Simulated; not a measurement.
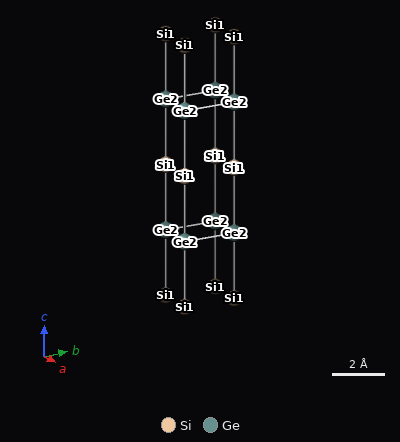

The structure as given in the input (ball-and-stick view of the cell of the calculation, seen slightly off an axis; neighbours outside the cell are drawn fainter; atoms are numbered from 1 in the order of the input).

# Run report: GeSi, geometry relaxation

System: GeSi (P6/mmm, 2 atoms in the cell).
Method: DFT PBE, scalar-relativistic, plane waves, PAW, no spin polarisation.

The structure was made by a generator, so it may or may not be a known phase. Figures and captions count atoms from 1; the log counts them from 0 in places.

**Input**
```yaml
crystal:
  lattice:
    - [2.76761971, 0.0, 0.0]
    - [-1.38380985, 2.39682897, 0.0]
    - [0.0, 0.0, 5.19791158]
  atoms:
    - { symbol: Si, position: [0.0, 0.0, 0.5] }
    - { symbol: Ge, position: [0.0, 0.0, 0.0] }
basis:
  ecutwfc: 420
kpoints:
  mp_grid: { grid: [24, 24, 12] }
hamiltonian:
  xc: pbe
scf:
  occupations: { method: gaussian, width: 0.1 }
output:
  forces: true
  stress: true
  eigenvalues: true
  write_density: true
  write_potential: true
  elf: true
  volumetric_format: npy
relax:
  adjacent_minimum: "off"
  f_tol: 0.01
  max_steps: 80
  cell: { stress_tol: 0.05 }
```

Hardware: 1 thread of Intel Xeon (Sapphire Rapids), 32 GiB of memory available, shared host.

Command:
```bash
dft run input.yaml --threads 1 --pin off --max-ram 2560MiB --backend cpu --events-out ev --progress --plain --runs-dir out
```

**Log**
```
Engine: dft, x86_64-unknown-linux-gnu
Pseudopotentials: kind: paw
Pseudopotential: Si, paw, valence charge 4, recommended cutoff 420 eV (normal), Si.paw
Pseudopotential: Ge, paw, valence charge 14, recommended cutoff 420 eV (normal), Ge.paw
Functional definition: PBE
  parameter kappa = 0.804
  parameter beta = 0.06672455060314922
  exchange = pbe_x(kappa = kappa, mu = beta*pi^2/3)
  correlation = pbe_c(beta = beta)
Crystal: 2 atoms, lattice volume = 34.480 Å³
Basis set: ecut = 420 eV, 665 PW (Γ), exchange–correlation on 40×40×72 points (8 copies of the dense FFT grid, shifted against one another)
Bands: 13, of which v1, the nominal top of the filled ones, is band 9 counted from 1 (8 counted from 0)
Symmetry: 24 space group operations
Space group: P6/mmm (ITA 191), of the structure as read, at distance tolerance 3.3e-5 Å
k-points: 427 of 6912
Non-local potential: Si, projectors of the file, l = 0: 2, l = 1: 2, l = 2: 2
Non-local potential: Ge, projectors of the file, l = 0: 2, l = 1: 2, l = 2: 3, l = 3: 1
PAW form: soft (Blöchl's): semilocal exchange-correlation on the pseudo side does not see the compensation charge
PAW one-centre angular grid: Si, 110 points (default); XC on 64 Gauss nodes
PAW one-centre angular grid: Ge, 590 points (default); XC on 64 Gauss nodes
Initial density: superposition of atomic densities (neutral atoms: chi_scale 0, normalization atom), corrected by the library's trained network
Initial wavefunctions: pseudopotential atomic-orbital guess
Functional: x = pbe(κ = 0.804, μ = 0.2195149727645171), c = pbe(β = 0.06672455060314922)
SCF iter   1: F=—  HF=-4930.122724 eV  |F-HF|=—  |Δ(HF+E_count)|=         —  Δρ=1.13e-3  dr2=2.79e-4  ethr=1.77e-3  ⟨swp⟩=5.1  Hψ=31018  notcnv=0
preconditioner: auto → none  [metal: Δε(μ)=0.010 eV  Ē_g=20.479 eV  σ=0.100 eV  W_gap=0.06  n_scr=4 (ndim 8)  ℏωp=26.8 eV  f_vac=0.000  D(μ)=0.63/eV (n_scr^D=2)  sad-step TF]
SCF iter   2: F=—  HF=-4930.122549 eV  |F-HF|=—  |Δ(HF+E_count)|=   1.76e-4  Δρ=7.24e-4  dr2=1.36e-4  ethr=1.55e-6  ⟨swp⟩=2.2  Hψ=11572  notcnv=0
SCF iter   3: F=—  HF=-4930.122599 eV  |F-HF|=—  |Δ(HF+E_count)|=   5.03e-5  Δρ=2.57e-4  dr2=6.82e-5  ethr=7.54e-7  ⟨swp⟩=2.0  Hψ=9098  notcnv=0
SCF iter   4: F=—  HF=-4930.122580 eV  |F-HF|=—  |Δ(HF+E_count)|=   1.88e-5  Δρ=7.41e-5  dr2=3.66e-6  ethr=3.79e-7  ⟨swp⟩=2.3  Hψ=8869  notcnv=0
iter 5 did not close the SCF: its close was put off for the readings that it lacked (scf_convergence_deferred on its scf_iter line)
SCF iter   5: F=-4930.122580 eV  HF=-4930.122580 eV  |F-HF|=3.00e-8  |Δ(HF+E_count)|=   7.81e-7  Δρ=1.09e-5  dr2=2.23e-8  ethr=2.03e-8  ⟨swp⟩=2.0  Hψ=9131  notcnv=0
SCF iter   6: F=-4930.122580 eV  HF=-4930.122580 eV  |F-HF|=7.14e-9  |Δ(HF+E_count)|=   4.40e-8  Δρ=3.20e-6  dr2=5.47e-9  ethr=1.24e-10  ⟨swp⟩=5.6  Hψ=28718  notcnv=0
SCF 1 converged in 6 iterations: F = -4930.122580 eV  dr2 = 5.47e-9
  greatest PAW one-centre occupation: 0.998 electrons in one spin orbital (limit 2), on the Ge atom at site 1 (counted from 0), in its partial waves of l = 2
relax step   1: F+E_penalty+E_count = -4930.12257957 eV  Δ(F+E_penalty+E_count) = +0.000e0 eV  max|allowed force component| = 6.471e-32 eV/Å  Δτ_max = 0.0000 Å  P = -0.506 GPa  Ω = 34.480 Å³  (6 SCF iters, dr2 threshold 1.00e-7 eV, accepted)
Crystal: 2 atoms, lattice volume = 34.313 Å³
Initial density: handed on by an earlier stage of this run
Initial wavefunctions: those handed on with the density
iter 1 solved again at ethr=6.51e-7 eV; its pass at ethr=3.10e-3 eV (dr2=1.17e-4 eV) is discarded
SCF iter   1: F=—  HF=-4930.124501 eV  |F-HF|=—  |Δ(HF+E_count)|=         —  Δρ=6.45e-4  dr2=1.69e-4  ethr=6.51e-7  ⟨swp⟩=2.0  Hψ=35621  notcnv=0
preconditioner: auto → none  [metal: Δε(μ)=0.004 eV  Ē_g=20.485 eV  σ=0.100 eV  W_gap=0.02  n_scr=4 (ndim 8)  ℏωp=26.9 eV  f_vac=0.000  D(μ)=0.61/eV (n_scr^D=2)]
SCF iter   2: F=—  HF=-4930.124455 eV  |F-HF|=—  |Δ(HF+E_count)|=   4.63e-5  Δρ=2.40e-4  dr2=1.74e-5  ethr=6.51e-7  ⟨swp⟩=2.0  Hψ=6703  notcnv=0
SCF iter   3: F=—  HF=-4930.124451 eV  |F-HF|=—  |Δ(HF+E_count)|=   3.97e-6  Δρ=4.17e-5  dr2=6.56e-7  ethr=9.67e-8  ⟨swp⟩=2.1  Hψ=6810  notcnv=0
iter 4 did not close the SCF: its close was put off for the readings that it lacked (scf_convergence_deferred on its scf_iter line)
SCF iter   4: F=-4930.124451 eV  HF=-4930.124451 eV  |F-HF|=6.40e-9  |Δ(HF+E_count)|=   8.68e-8  Δρ=1.67e-5  dr2=5.47e-8  ethr=3.64e-9  ⟨swp⟩=2.0  Hψ=9222  notcnv=0
iter 5 did not close the SCF: its close was put off for the readings that it lacked (scf_convergence_deferred on its scf_iter line)
SCF iter   5: F=-4930.124451 eV  HF=-4930.124451 eV  |F-HF|=2.35e-9  |Δ(HF+E_count)|=   1.08e-8  Δρ=3.15e-6  dr2=3.20e-9  ethr=3.04e-10  ⟨swp⟩=2.3  Hψ=8420  notcnv=0
SCF iter   6: F=-4930.124451 eV  HF=-4930.124451 eV  |F-HF|=6.37e-12  |Δ(HF+E_count)|=  4.38e-10  Δρ=3.28e-7  dr2=2.31e-11  ethr=1.78e-11  ⟨swp⟩=4.8  Hψ=26206  notcnv=0
SCF 2 converged in 6 iterations: F = -4930.124451 eV  dr2 = 2.31e-11
relax step   2: F+E_penalty+E_count = -4930.12445068 eV  Δ(F+E_penalty+E_count) = -1.871e-3 eV  max|allowed force component| = 1.438e-32 eV/Å  Δτ_max = 0.0000 Å  P = -0.114 GPa  Ω = 34.313 Å³  energy of the carried Pulay correction = +2.958e-5 eV  (6 SCF iters, dr2 threshold 2.00e-7 eV, accepted)
Crystal: 2 atoms, lattice volume = 34.261 Å³
iter 1 solved again at ethr=2.15e-8 eV; its pass at ethr=3.10e-3 eV (dr2=3.87e-6 eV) is discarded
SCF iter   1: F=—  HF=-4930.124496 eV  |F-HF|=—  |Δ(HF+E_count)|=         —  Δρ=1.09e-4  dr2=5.08e-6  ethr=2.15e-8  ⟨swp⟩=2.0  Hψ=35328  notcnv=0
preconditioner: auto → none  [metal: Δε(μ)=0.009 eV  Ē_g=20.497 eV  σ=0.100 eV  W_gap=0.05  n_scr=4 (ndim 8)  ℏωp=26.9 eV  f_vac=0.000  D(μ)=0.60/eV (n_scr^D=2)]
SCF iter   2: F=—  HF=-4930.124496 eV  |F-HF|=—  |Δ(HF+E_count)|=   6.82e-7  Δρ=4.31e-5  dr2=4.79e-7  ethr=2.15e-8  ⟨swp⟩=2.0  Hψ=6621  notcnv=0
iter 3 did not close the SCF: its close was put off for the readings that it lacked (scf_convergence_deferred on its scf_iter line)
SCF iter   3: F=-4930.124496 eV  HF=-4930.124496 eV  |F-HF|=1.41e-8  |Δ(HF+E_count)|=   5.38e-8  Δρ=1.02e-5  dr2=3.21e-8  ethr=2.66e-9  ⟨swp⟩=2.4  Hψ=8777  notcnv=0
iter 4 did not close the SCF: its close was put off for the readings that it lacked (scf_convergence_deferred on its scf_iter line)
SCF iter   4: F=-4930.124496 eV  HF=-4930.124496 eV  |F-HF|=6.37e-10  |Δ(HF+E_count)|=  1.16e-10  Δρ=3.03e-6  dr2=1.90e-9  ethr=1.78e-10  ⟨swp⟩=2.0  Hψ=9118  notcnv=0
iter 5 did not close the SCF: its close was put off for the readings that it lacked (scf_convergence_deferred on its scf_iter line)
SCF iter   5: F=-4930.124496 eV  HF=-4930.124496 eV  |F-HF|=7.09e-11  |Δ(HF+E_count)|=  1.07e-10  Δρ=4.84e-7  dr2=6.56e-11  ethr=1.06e-11  ⟨swp⟩=2.4  Hψ=8719  notcnv=0
SCF iter   6: F=-4930.124496 eV  HF=-4930.124496 eV  |F-HF|=0.00e0  |Δ(HF+E_count)|=  1.64e-11  Δρ=6.80e-8  dr2=5.28e-13  ethr=1.00e-12  ⟨swp⟩=4.3  Hψ=24491  notcnv=0
SCF 3 converged in 6 iterations: F = -4930.124496 eV  dr2 = 5.28e-13
relax step   3: F+E_penalty+E_count = -4930.12449641 eV  Δ(F+E_penalty+E_count) = -4.572e-5 eV  max|allowed force component| = 8.217e-33 eV/Å  Δτ_max = 0.0000 Å  P = +0.011 GPa  Ω = 34.261 Å³  energy of the carried Pulay correction = +3.944e-5 eV  (6 SCF iters, dr2 threshold 2.00e-7 eV, accepted)
Initial wavefunctions: pseudopotential atomic-orbital guess (no wavefunctions were taken with the density)
iter 1 solved again at ethr=5.15e-8 eV; its pass at ethr=3.10e-3 eV (dr2=9.28e-6 eV) is discarded
SCF iter   1: F=—  HF=-4930.124406 eV  |F-HF|=—  |Δ(HF+E_count)|=         —  Δρ=2.18e-4  dr2=3.37e-7  ethr=5.15e-8  ⟨swp⟩=2.9  Hψ=45086  notcnv=0
preconditioner: auto → none  [metal: Δε(μ)=0.008 eV  Ē_g=20.498 eV  σ=0.100 eV  W_gap=0.04  n_scr=4 (ndim 8)  ℏωp=26.9 eV  f_vac=0.000  D(μ)=0.60/eV (n_scr^D=2)]
SCF iter   2: F=—  HF=-4930.124447 eV  |F-HF|=—  |Δ(HF+E_count)|=   4.11e-5  Δρ=1.09e-4  dr2=8.50e-8  ethr=1.87e-9  ⟨swp⟩=1.1  Hψ=5621  notcnv=0
SCF iter   3: F=—  HF=-4930.124460 eV  |F-HF|=—  |Δ(HF+E_count)|=   1.32e-5  Δρ=2.60e-6  dr2=2.35e-9  ethr=4.72e-10  ⟨swp⟩=1.0  Hψ=5551  notcnv=0
SCF iter   4: F=—  HF=-4930.124460 eV  |F-HF|=—  |Δ(HF+E_count)|=   1.05e-9  Δρ=3.41e-7  dr2=2.48e-11  ethr=1.30e-11  ⟨swp⟩=2.0  Hψ=9320  notcnv=0
iter 5 did not close the SCF: its close was put off for the readings that it lacked (scf_convergence_deferred on its scf_iter line)
SCF iter   5: F=-4930.124460 eV  HF=-4930.124460 eV  |F-HF|=3.64e-12  |Δ(HF+E_count)|=  1.82e-12  Δρ=1.62e-7  dr2=3.69e-12  ethr=1.00e-12  ⟨swp⟩=1.0  Hψ=5551  notcnv=0
iter 6 did not close the SCF: its close was put off for the readings that it lacked (scf_convergence_deferred on its scf_iter line)
SCF iter   6: F=-4930.124460 eV  HF=-4930.124460 eV  |F-HF|=1.82e-12  |Δ(HF+E_count)|=  1.82e-12  Δρ=3.61e-8  dr2=2.20e-13  ethr=1.00e-12  ⟨swp⟩=1.0  Hψ=5551  notcnv=0
iter 7 did not close the SCF: its close was put off for the readings that it lacked (scf_convergence_deferred on its scf_iter line)
SCF iter   7: F=-4930.124460 eV  HF=-4930.124460 eV  |F-HF|=1.82e-12  |Δ(HF+E_count)|=  3.64e-12  Δρ=5.98e-9  dr2=4.71e-15  ethr=1.00e-12  ⟨swp⟩=1.0  Hψ=5551  notcnv=0
iter 8 did not close the SCF: its close was put off for the readings that it lacked (scf_convergence_deferred on its scf_iter line)
SCF iter   8: F=-4930.124460 eV  HF=-4930.124460 eV  |F-HF|=9.09e-13  |Δ(HF+E_count)|=  1.82e-12  Δρ=4.65e-10  dr2=3.80e-17  ethr=1.00e-12  ⟨swp⟩=1.0  Hψ=5551  notcnv=0
SCF iter   9: F=-4930.124460 eV  HF=-4930.124460 eV  |F-HF|=1.82e-12  |Δ(HF+E_count)|=    0.00e0  Δρ=1.96e-10  dr2=3.10e-17  ethr=1.00e-12  ⟨swp⟩=2.0  Hψ=13755  notcnv=0
SCF 4 converged in 9 iterations: F = -4930.124460 eV  dr2 = 3.10e-17
relax step   4: F+E_penalty+E_count = -4930.12446032 eV  Δ(F+E_penalty+E_count) = +3.609e-5 eV  max|allowed force component| = 2.465e-32 eV/Å  Δτ_max = 0.0000 Å  P = +0.011 GPa  Ω = 34.261 Å³  stress off target by 1.23e-2 GPa  SCF on the basis re-selected at this cell (its energy is not comparable with the rows above)  (9 SCF iters)
```

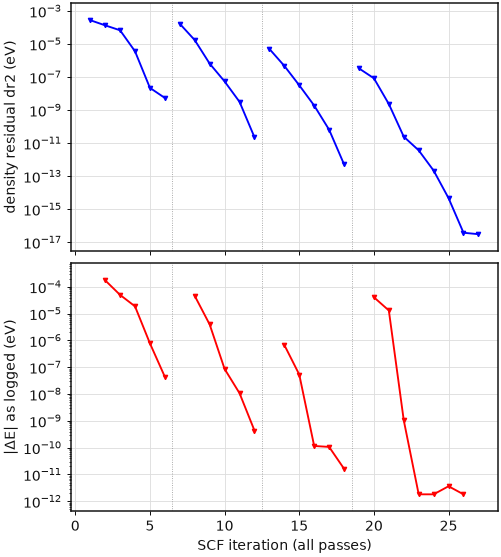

Convergence of the self-consistent field: density residual dr2 and size of the energy change against the SCF iteration. The dotted lines part the SCF passes of the relaxation: geometry steps, rejected trials and re-solves on a re-selected basis. The passes take 6, 6, 6 and 9 iterations.

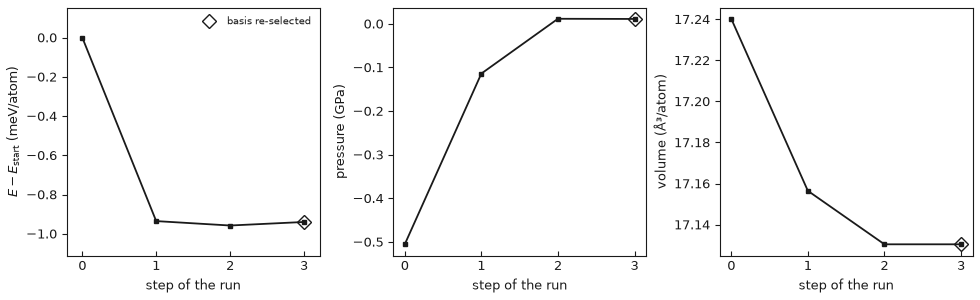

Progress of the relaxation, step by step (the first geometry is step 0 here and step 1 in the log).

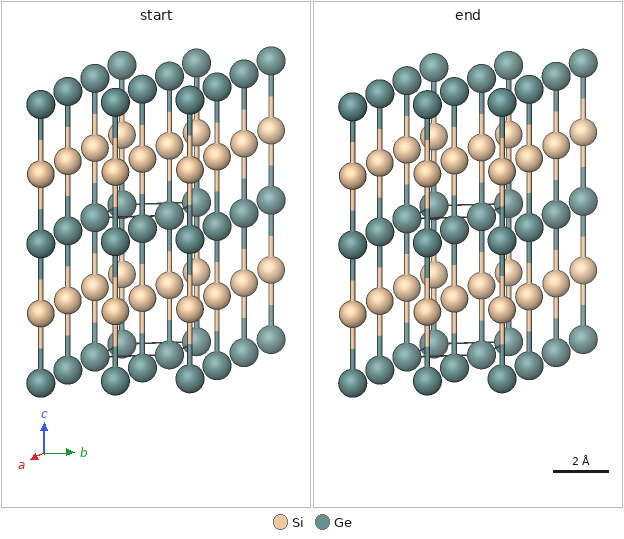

Before (left) and after (right) the relaxation, at one scale (ball-and-stick view of the cell of the calculation, repeated 3 × 2 × 2, seen slightly off an axis). No atom moves by more than 0.005 Å relative to the cell. Cell: a = b 2.768 → 2.770 Å (+0.1 %), c 5.198 → 5.154 Å (−0.8 %). Volume −0.6 %. Among the contacts that change: Si1–Ge2 2.599 → 2.577 Å. The space group stays P6/mmm (No. 191). The energy falls by 1.0 meV per atom in 2 geometry steps. All forces vanish by symmetry, so only the cell relaxes. Pressure: −0.51 GPa at the start and 0.01 GPa at the end. A last SCF at the same geometry on a re-selected plane-wave basis shifts the energy by +0.0 meV per atom. (Atoms are counted from 1 in the order of the input.)

```
basis re-selected at this cell: Δ(F+E_penalty+E_count) = +3.609e-5 eV, ΔP = -0.000 GPa vs the last step (what re-selecting the basis moved, of the pressure what is left beyond the Pulay correction that the steps carried, after the strain that the cell walked since its last selection, with what the two solves' SCF thresholds leave and, on support functions, any second-order correction that the steps lacked; it is no measure of the basis error at this ecutwfc). This SCF's stress stands 1.23e-2 GPa from its target on what of the cell is left free (relax.cell.stress_tol is 5.00e-2 GPa) and its largest allowed force component is 2.47e-32 eV/Å (relax.f_tol is 1.00e-2 eV/Å): within both
SCF converged after 9 iterations
Free energy (F): -4930.124460 eV
Harris-Foulkes:  -4930.124460 eV  (|F-HF|=1.82e-12)
Internal energy: -4930.121463 eV  (E = F + TS)
E sigma→0 (E₀):  -4930.122961 eV
Entropy (-TS):   -0.002998 eV (-1.499 meV/atom)
Fermi energy:    10.403366 eV
--- Per-component energies (eV) ---
  E_band       = -102.647591
  E_kinetic    = 150.810359
  E_local      = -2640.725825  (includes V_loc(G=0)·N_el)
  E_nonlocal   = 442.159646
  E_hartree    = 1184.237849
  E_xc         = -131.186173
  E_vxc        = -111.904456  (∫ρ·V_xc dr)
  E_paw        = -2530.226836  (= ΣΔE_a)
  E_vpaw       = -311.463367  (= ΣTr[D̂ρ^β])
  E_aug_tail   = 0.000354  (compensation charges beyond the density's cutoff)
  E_ewald      = -1405.190837
  E_smearing   = -0.002998  (= −TS)
  E_closure    = 0.000000  (closes the sum)
  Σ components = -4930.124460   (vs F -4930.124460, Δ=0.00e0)
--- Forces (eV/Å), atoms counted from 1 ---
  atom   1  Si     0.00000000     0.00000000     0.00000000
  atom   2  Ge     0.00000000     0.00000000     0.00000000
  max |Σ_I F_I| component: 4.93e-32 eV/Å
--- Stress (GPa, compression-positive) ---
        0.010397      -0.000000       0.000000
       -0.000000       0.010397       0.000000
        0.000000       0.000000       0.012252
  P = ⅓ Tr σ = 0.0110 GPa (0.110 kbar)
--- Band table (eV; the first three rows and the last of 427) ---
  k-point 0: bands = ["-14.3271", "-14.3271", "-14.3022", "-14.1716", "-14.1716", "-3.1156", "1.3914", "3.9745", "17.7421", "19.1603", "19.1603", "19.2497", "22.5057"]
  k-point 1: bands = ["-14.3271", "-14.3271", "-14.3021", "-14.1716", "-14.1716", "-3.0797", "1.1350", "4.3066", "16.7799", "19.1931", "19.1931", "20.1722", "22.3862"]
  k-point 2: bands = ["-14.3271", "-14.3271", "-14.3018", "-14.1716", "-14.1716", "-2.9730", "0.5882", "5.0808", "15.3264", "19.2906", "19.2906", "21.4799", "22.0767"]
  k-point 426: bands = ["-14.2575", "-14.2575", "-14.2353", "-14.2353", "-14.1829", "4.7148", "5.6713", "7.6509", "7.6509", "7.7719", "7.7719", "15.6002", "15.9722"]
--- Relaxed structure (3 steps of the walk, 3 accepted, 1 SCFs on fresh bases) ---
  F+E_penalty+E_count = -4930.12446032 eV   max|allowed force component| = 2.465e-32 eV/Å   (the final SCF, on the basis selected at the relaxed cell)
  cell:  # Å, volume = 34.2608 Å³
    - [2.770419368841015, -2.8896715440265397e-9, -3.4936669677338e-33]
    - [-1.3852096819179787, 2.3992535539976054, 4.96153809521968e-33]
    - [-6.561512742718687e-33, 6.971607289138605e-33, 5.154375683171565]
  atoms:
    - { symbol: Si, position: [1.812186318659828e-37, 2.1792654340207726e-46, 0.5000000000000001] }
    - { symbol: Ge, position: [-1.8121863186594091e-37, -2.1807020338331857e-46, 0.0] }
```

**Trajectory as extended XYZ (Å, eV, eV/Å), 4 frames, from step=1 to step=4**
```
2
Lattice="2.7676 0.0000 0.0000 -1.3838 2.3968 0.0000 0.0000 0.0000 5.1979" Properties=species:S:1:pos:R:3:forces:R:3 step=1 energy=-4930.12258 pressure_GPa=-0.51
Si    0.0000    0.0000    2.5990    0.0000   0.0000   0.0000
Ge    0.0000    0.0000    0.0000    0.0000   0.0000   0.0000
2
Lattice="2.7708 0.0000 0.0000 -1.3854 2.3996 0.0000 0.0000 0.0000 5.1606" Properties=species:S:1:pos:R:3:forces:R:3 step=2 energy=-4930.12445 pressure_GPa=-0.11
Si    0.0000    0.0000    2.5803    0.0000   0.0000   0.0000
Ge    0.0000    0.0000    0.0000    0.0000   0.0000   0.0000
2
Lattice="2.7704 0.0000 0.0000 -1.3852 2.3993 0.0000 0.0000 0.0000 5.1544" Properties=species:S:1:pos:R:3:forces:R:3 step=3 energy=-4930.12450 pressure_GPa=0.01
Si    0.0000    0.0000    2.5772    0.0000   0.0000   0.0000
Ge    0.0000    0.0000    0.0000    0.0000   0.0000   0.0000
2
Lattice="2.7704 0.0000 0.0000 -1.3852 2.3993 0.0000 0.0000 0.0000 5.1544" Properties=species:S:1:pos:R:3:forces:R:3 step=4 energy=-4930.12446 pressure_GPa=0.01
Si    0.0000    0.0000    2.5772    0.0000   0.0000   0.0000
Ge    0.0000    0.0000    0.0000    0.0000   0.0000   0.0000
```

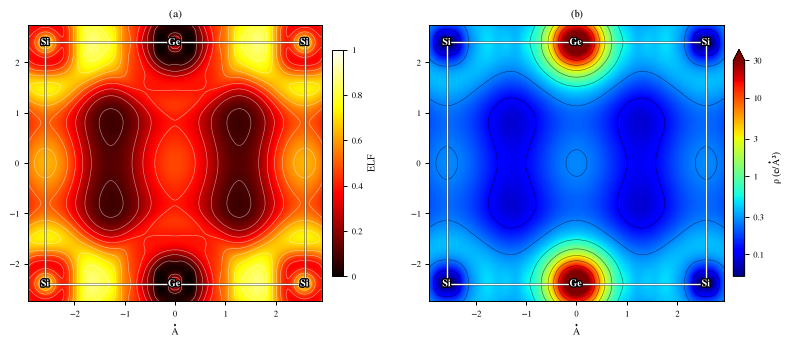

(a) electron localisation function; (b) valence pseudo-density on the (110) plane of the conventional cell. Si–Ge (2.58 Å): the density is about 0.38 e/Å³ at the midpoint; the ELF is about 0.80 at the midpoint. Away from the nuclei the density in this plane falls to 0.08 e/Å³ at its lowest. The fields are those of the smooth PAW valence density.

**Summary**

- outcome: converged
- space group (tolerance 0.01 Å): P6/mmm (191)
- electrons treated: 18
- free energy: −4930.1245 eV
- Fermi energy: 10.403 eV
- gap on the k-point mesh: none (metallic)
- pressure: 0.01 GPa
- final volume: 34.26 Å³
- largest force (length of the vector) at the end: under 0.001 eV/Å
- final cell: a = 2.770 Å, b = 2.770 Å, c = 5.154 Å, α = 90.00°, β = 90.00°, γ = 120.00°
- wall time: 32 s
- peak memory: 0.56 GiB
